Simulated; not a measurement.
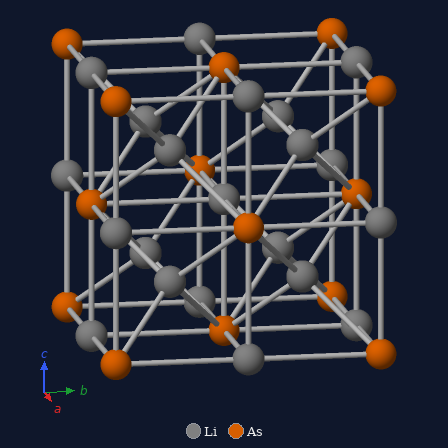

System: Li₃As, space group Fm-3m (No. 225) (cell built by us, not taken from a database). The picture shows the conventional cell.

The given structure:
```cif
data_structure
_symmetry_space_group_name_H-M 'P 1'
_symmetry_Int_Tables_number 1
_cell_length_a 4.2968
_cell_length_b 4.2968
_cell_length_c 4.2968
_cell_angle_alpha 60.000
_cell_angle_beta 60.000
_cell_angle_gamma 60.000
_cell_volume 56.09
loop_
_atom_site_label
_atom_site_type_symbol
_atom_site_fract_x
_atom_site_fract_y
_atom_site_fract_z
_atom_site_occupancy
Li1 Li 0.25000 0.25000 0.25000 1
Li2 Li 0.75000 0.75000 0.75000 1
Li3 Li 0.50000 0.50000 0.50000 1
As1 As 0.00000 0.00000 0.00000 1
```

Calculation: perturbation theory at the zone centre of a relaxed insulator, optical modes (intensities summed over a level), dielectric tensors and Born charges, a negative frequency is imaginary, spin-unpolarised plane waves. Level: PBEsol.

periodic directions 3; potentials PAW; wave cutoff 420 eV; k mesh 6×6×6.

What does the calculation give for the infrared spectrum of the zone-centre phonons?

The strongest infrared line is at 190.7 cm⁻¹, and no other reaches 6 % of it.

| frequency (cm⁻¹) | degeneracy | infrared ((debye/Å)²/amu) |
| --- | --- | --- |
| 190.7 | 3 | 34.1 |
| 381.6 | 3 | 0 |
| 385.2 | 3 | 0.762 |

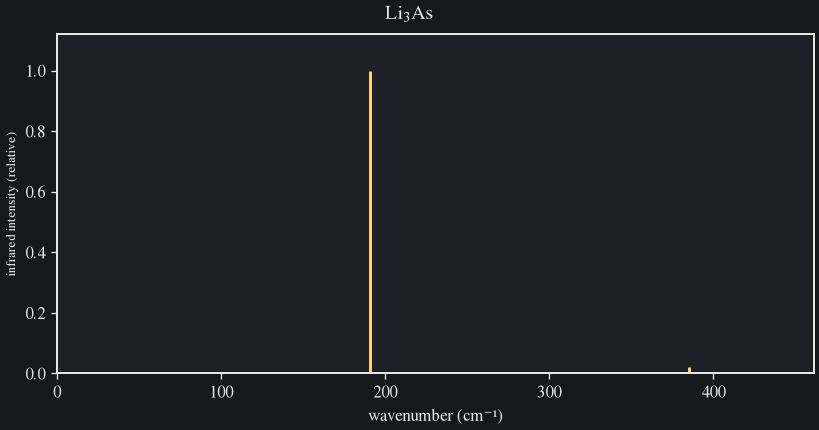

The spectrum is scaled to its strongest line. These are zero-field (TO) frequencies; inactive modes don't show.

Note: response not fully shown to be converged on the k mesh.

Cost: the PBEsol phonon run behind this took 23 s of wall time on 2 threads of Arm Neoverse V1, with a peak memory of 0.51 GiB. The command was `dft run input.yaml --threads 2 --pin off --max-ram 2211MiB --backend cpu --events-out ev --progress --plain --runs-dir out`. The host was shared, so the time is rough. The program was a development build.
